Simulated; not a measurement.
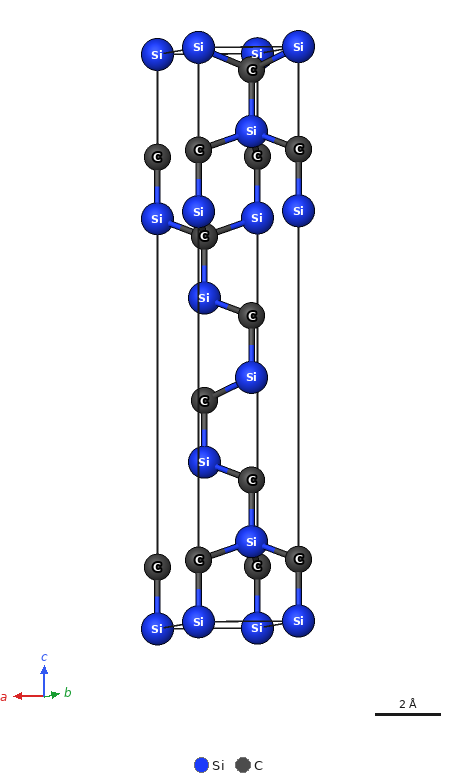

Figure 1. The input geometry (ball-and-stick view of the cell of the calculation, seen at an oblique angle). Near neighbours in the crystal (not all of them lie inside the picture): Si has 4 C at 1.89 to 1.90 Å; C has 4 Si at 1.89 to 1.90 Å.

Single-point calculation of SiC

SiC (14 atoms in the cell), computed with DFT, PBE, plane waves, PAW, no spin polarisation.

The structure was built on a prototype by a generator; it need not be a known phase.

Input
```yaml
crystal:
  lattice:
    - [3.0938101992, 0.0, 0.0]
    - [-1.5469050996, 2.679318227, 0.0]
    - [0.0, 0.0, 17.7329670292]
  atoms:
    - { symbol: Si, position: [0.0, 0.0, -2.92444e-05] }
    - { symbol: C, position: [0.0, 0.0, 0.1073887256] }
    - { symbol: Si, position: [0.3333333333, 0.6666666667, 0.1427741197] }
    - { symbol: C, position: [0.3333333333, 0.6666666667, 0.249872307] }
    - { symbol: Si, position: [0.6666666667, 0.3333333333, 0.285617418] }
    - { symbol: C, position: [0.6666666667, 0.3333333333, 0.393019989] }
    - { symbol: Si, position: [0.3333333333, 0.6666666667, 0.4286591359] }
    - { symbol: C, position: [0.3333333333, 0.6666666667, 0.5360735303] }
    - { symbol: Si, position: [0.6666666667, 0.3333333333, 0.5714786755] }
    - { symbol: C, position: [0.6666666667, 0.3333333333, 0.6786013583] }
    - { symbol: Si, position: [0.0, 0.0, 0.7140745535] }
    - { symbol: C, position: [0.0, 0.0, 0.8212107618] }
    - { symbol: Si, position: [0.3333333333, 0.6666666667, 0.8569257608] }
    - { symbol: C, position: [0.3333333333, 0.6666666667, 0.9643329091] }
basis:
  ecutwfc: 420
kpoints:
  mp_grid: { grid: [12, 12, 2] }
hamiltonian:
  xc: pbe
scf:
  occupations: { method: tetrahedron }
output:
  forces: true
  eigenvalues: true
  stress: true
```

Hardware: 1 thread of Arm Neoverse V2, 24 GiB of memory available, shared host.

Launch command:
```bash
dft run input.yaml --threads 1 --pin off --max-ram 2560MiB --backend cpu --events-out ev --progress --plain --runs-dir out
```

What the program printed
```
Warning: output.forces, output.stress, relax.cell or npt_langevin: where a Kohn–Sham band that disperses or a degenerate level is filled in part under the method tetrahedron, the forces or the stress that this run publishes need not agree with its energy (scf.occupations.method in the input reference, under Limitations); prefer a smearing scheme for the forces or the stress
Engine: dft, aarch64-unknown-linux-gnu
Pseudopotentials: kind: paw
Pseudopotential: Si, paw, valence charge 4, recommended cutoff 420 eV (normal), Si.paw
Pseudopotential: C, paw, valence charge 4, recommended cutoff 420 eV (normal), C.paw
Functional definition: PBE
  parameter kappa = 0.804
  parameter beta = 0.06672455060314922
  exchange = pbe_x(kappa = kappa, mu = beta*pi^2/3)
  correlation = pbe_c(beta = beta)
Crystal: 14 atoms, lattice volume = 146.994 Å³
Basis set: ecut = 420 eV, 2831 PW (Γ), exchange–correlation on 48×48×240 points (8 copies of the dense FFT grid, shifted against one another)
Bands: 42, of which v1, the nominal top of the filled ones, is band 28 counted from 1 (27 counted from 0)
Symmetry: 6 space group operations
Space group: P3m1 (ITA 156), of the structure as read, at distance tolerance 5.3e-5 Å
k-points: 38 of 288 (time reversal used)
Non-local potential: Si, projectors of the file, l = 0: 2, l = 1: 2, l = 2: 2
Non-local potential: C, projectors of the file, l = 0: 2, l = 1: 2, l = 2: 1
PAW form: soft (Blöchl's): semilocal exchange-correlation on the pseudo side does not see the compensation charge
PAW one-centre angular grid: Si, 110 points (default); XC on 64 Gauss nodes
PAW one-centre angular grid: C, 110 points (default); XC on 64 Gauss nodes
Initial density: superposition of atomic densities (neutral atoms: chi_scale 0, normalization atom), corrected by the library's trained network
Initial wavefunctions: pseudopotential atomic-orbital guess
Functional: x = pbe(κ = 0.804, μ = 0.2195149727645171), c = pbe(β = 0.06672455060314922)
SCF iter   1: F=—  HF=-6210.116077 eV  |F-HF|=—  |Δ(HF+E_count)|=         —  Δρ=2.78e-3  dr2=1.29e-2  ethr=1.77e-3  ⟨swp⟩=6.6  Hψ=7931  notcnv=0  defer=55
preconditioner: auto → none  [insulator: Δε(μ)=1.948 eV  Ē_g=11.824 eV  n_scr=12 (ndim 8)  ℏωp=22.9 eV  f_vac=0.000  ε∞_Penn≈4.8]
SCF iter   2: F=—  HF=-6210.115806 eV  |F-HF|=—  |Δ(HF+E_count)|=   2.71e-4  Δρ=1.10e-3  dr2=5.10e-3  ethr=2.30e-5  ⟨swp⟩=2.6  Hψ=3116  notcnv=0  defer=318
SCF iter   3: F=—  HF=-6210.115989 eV  |F-HF|=—  |Δ(HF+E_count)|=   1.83e-4  Δρ=6.52e-4  dr2=5.14e-3  ethr=9.10e-6  ⟨swp⟩=3.3  Hψ=2317  notcnv=0  defer=318
SCF iter   4: F=—  HF=-6210.115399 eV  |F-HF|=—  |Δ(HF+E_count)|=   5.90e-4  Δρ=3.88e-4  dr2=6.31e-4  ethr=9.10e-6  ⟨swp⟩=2.2  Hψ=1684  notcnv=0  defer=318
SCF iter   5: F=—  HF=-6210.115468 eV  |F-HF|=—  |Δ(HF+E_count)|=   6.89e-5  Δρ=1.79e-4  dr2=1.67e-4  ethr=1.13e-6  ⟨swp⟩=2.7  Hψ=2027  notcnv=0  defer=318
SCF iter   6: F=—  HF=-6210.115450 eV  |F-HF|=—  |Δ(HF+E_count)|=   1.76e-5  Δρ=4.97e-5  dr2=3.44e-6  ethr=2.99e-7  ⟨swp⟩=2.6  Hψ=2080  notcnv=0  defer=318
SCF iter   7: F=—  HF=-6210.115425 eV  |F-HF|=—  |Δ(HF+E_count)|=   2.55e-5  Δρ=2.43e-5  dr2=2.63e-6  ethr=6.15e-9  ⟨swp⟩=3.2  Hψ=2912  notcnv=0  defer=318
SCF iter   8: F=—  HF=-6210.115425 eV  |F-HF|=—  |Δ(HF+E_count)|=   3.09e-7  Δρ=1.06e-5  dr2=2.11e-7  ethr=4.69e-9  ⟨swp⟩=2.7  Hψ=2046  notcnv=0  defer=318
SCF iter   9: F=-6210.115425 eV  HF=-6210.115425 eV  |F-HF|=1.70e-9  |Δ(HF+E_count)|=   7.59e-8  Δρ=4.32e-6  dr2=2.78e-8  ethr=1.79e-10  ⟨swp⟩=8.0  Hψ=6548  notcnv=0
SCF 1 converged in 9 iterations: F = -6210.115425 eV  dr2 = 2.78e-8
  greatest PAW one-centre occupation: 0.644 electrons in one spin orbital (limit 2), on the C atom at site 11 (counted from 0), in its partial waves of l = 0
```

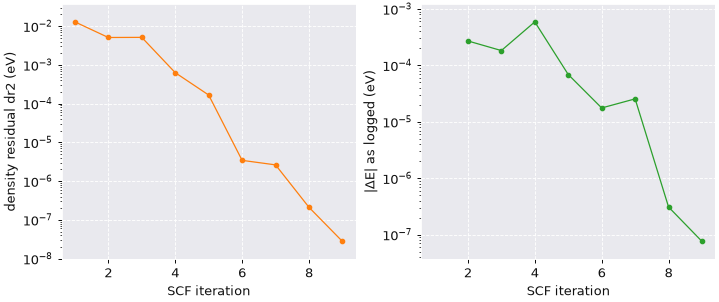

Figure 2. Convergence of the self-consistent field: density residual dr2 and size of the energy change against the SCF iteration. The residual falls almost steadily, with no more than small rises.

```
SCF converged after 9 iterations
Stability not checked: this state was not tested for a lower state beside it, because cold or Methfessel-Paxton smearing, or corrected tetrahedra, fill the levels in a way that the test cannot read (fill_not_monotonic; see scf.lower_state_search)
Free energy (F): -6210.115425 eV
Harris-Foulkes:  -6210.115425 eV  (|F-HF|=1.70e-9)
Internal energy: -6210.115425 eV  (E = F + TS)
E sigma→0 (E₀):  -6210.115425 eV
Fermi energy:    9.379226 eV
--- Per-component energies (eV) ---
  E_band       = 192.721599
  E_kinetic    = 944.655700
  E_local      = -740.521514  (includes V_loc(G=0)·N_el)
  E_nonlocal   = 361.562286
  E_hartree    = 227.174108
  E_xc         = -736.804086
  E_vxc        = -763.359551  (∫ρ·V_xc dr)
  E_paw        = -4284.112784  (= ΣΔE_a)
  E_vpaw       = -63.962350  (= ΣTr[D̂ρ^β])
  E_aug_tail   = 0.000084  (compensation charges beyond the density's cutoff)
  E_ewald      = -1982.069219
  E_smearing   = -0.000000  (= −TS)
  E_closure    = 0.000000  (closes the sum)
  Σ components = -6210.115425   (vs F -6210.115425, Δ=0.00e0)
--- Forces (eV/Å), atoms counted from 1 ---
  atom   1  Si     0.00000000    -0.00000000     0.00471813
  atom   2  C      0.00000000    -0.00000000    -0.00059726
  atom   3  Si     0.00000000     0.00000000    -0.00250884
  atom   4  C      0.00000000    -0.00000000     0.00058422
  atom   5  Si     0.00000000     0.00000000     0.00065694
  atom   6  C      0.00000000     0.00000000    -0.00317092
  atom   7  Si     0.00000000    -0.00000000     0.00505860
  atom   8  C      0.00000000    -0.00000000    -0.00050167
  atom   9  Si    -0.00000000     0.00000000    -0.00211213
  atom  10  C      0.00000000    -0.00000000     0.00341253
  atom  11  Si    -0.00000000     0.00000000    -0.00553960
  atom  12  C      0.00000000    -0.00000000     0.00195797
  atom  13  Si     0.00000000     0.00000000     0.00080829
  atom  14  C      0.00000000     0.00000000    -0.00287175
  max |Σ_I F_I| component: 1.05e-4 eV/Å
--- Stress (GPa, compression-positive) ---
        0.003972       0.000000      -0.000000
       -0.000000       0.003972       0.000000
       -0.000000       0.000000       0.002210
  P = ⅓ Tr σ = 0.0034 GPa (0.034 kbar)
--- Band table (eV; the first three rows and the last of 38) ---
  k-point 0: bands = ["-6.0050", "-5.6307", "-5.5903", "-4.4794", "-4.4733", "-2.9147", "-2.8864", "1.3867", "1.4171", "4.2065", "4.2135", "7.4403", "7.4710", "8.1945", "8.1945", "8.2396", "8.2396", "8.5817", "8.5817", "8.6005", "8.6005", "9.0668", "9.0668", "9.1466", "9.1466", "9.3136", "9.3792", "9.3792", "14.2765", "14.3613", "14.9919", "15.0154", "15.4877", "15.6957", "16.1029", "16.1029", "16.1554", "16.1797", "16.1797", "16.6699", "16.6699", "16.7261"]
  k-point 1: bands = ["-5.9212", "-5.8899", "-5.1317", "-5.1255", "-3.7100", "-3.6764", "-2.4916", "0.8328", "2.6459", "2.6883", "5.8523", "5.8584", "8.1668", "8.1668", "8.3152", "8.3152", "8.4222", "8.4222", "8.7485", "8.7763", "8.8349", "8.8349", "8.8579", "8.8579", "9.2876", "9.2876", "9.3232", "9.3232", "14.2520", "14.4123", "14.8090", "15.3469", "15.4279", "15.8610", "15.8887", "16.1174", "16.1174", "16.1636", "16.1636", "16.5931", "16.6522", "16.6575"]
  k-point 2: bands = ["-5.8858", "-5.5128", "-5.4720", "-4.3653", "-4.3590", "-2.8096", "-2.7813", "1.4878", "1.5183", "4.2637", "4.2708", "7.3291", "7.3942", "7.5210", "7.6408", "7.8729", "7.9536", "8.0802", "8.1823", "8.2743", "8.5680", "8.5779", "8.8367", "8.8511", "8.8941", "9.1452", "9.2365", "9.3002", "14.6437", "14.7232", "15.1466", "15.3320", "15.5658", "15.6611", "15.9034", "15.9776", "16.2095", "16.3522", "16.3548", "16.4496", "16.4589", "16.7486"]
  k-point 37: bands = ["-1.5569", "-1.5355", "-1.4964", "-1.4385", "-1.3511", "-1.3367", "-1.3053", "1.7961", "1.9082", "1.9198", "2.2995", "2.4972", "2.5199", "2.7303", "3.2463", "3.2691", "3.9372", "3.9641", "4.2510", "5.0808", "5.1085", "5.6912", "6.1055", "6.1198", "6.9094", "7.2282", "7.2544", "7.2967", "12.4705", "12.5006", "13.6159", "14.4100", "14.4410", "14.9939", "15.4288", "15.4719", "16.9355", "16.9729", "16.9820", "18.2467", "18.5026", "18.5060"]
```

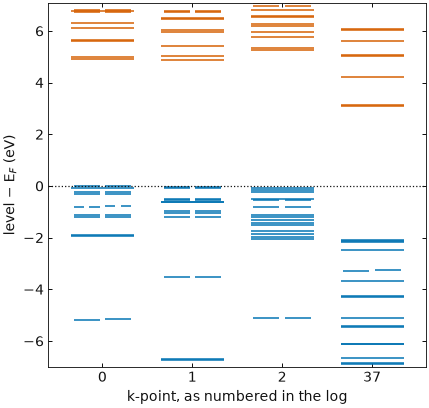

Figure 3. Kohn–Sham levels near the Fermi level (dotted) at the few k-points that the log prints; levels within 0.02 eV of each other stand side by side. Among these points the highest filled and lowest empty levels are 3.09 eV apart; the gap on the full mesh, 1.98 eV, has an edge at a point that isn't printed.

Key numbers

| quantity | value |
| --- | --- |
| outcome | converged |
| space group (tolerance 0.01 Å) | P3m1 (156) |
| electrons treated | 56 |
| free energy | −6210.1154 eV |
| Fermi energy | 9.379 eV |
| gap on the k-point mesh | 1.98 eV |
| pressure | 0.00 GPa |
| largest force (length of the vector) | 0.006 eV/Å |
| wall time | 18 s |
| peak memory | 0.44 GiB |

Notes

Settings chosen away from the usual ones: scf.occupations.width removed; scf.occupations.method set to tetrahedron (from gaussian).
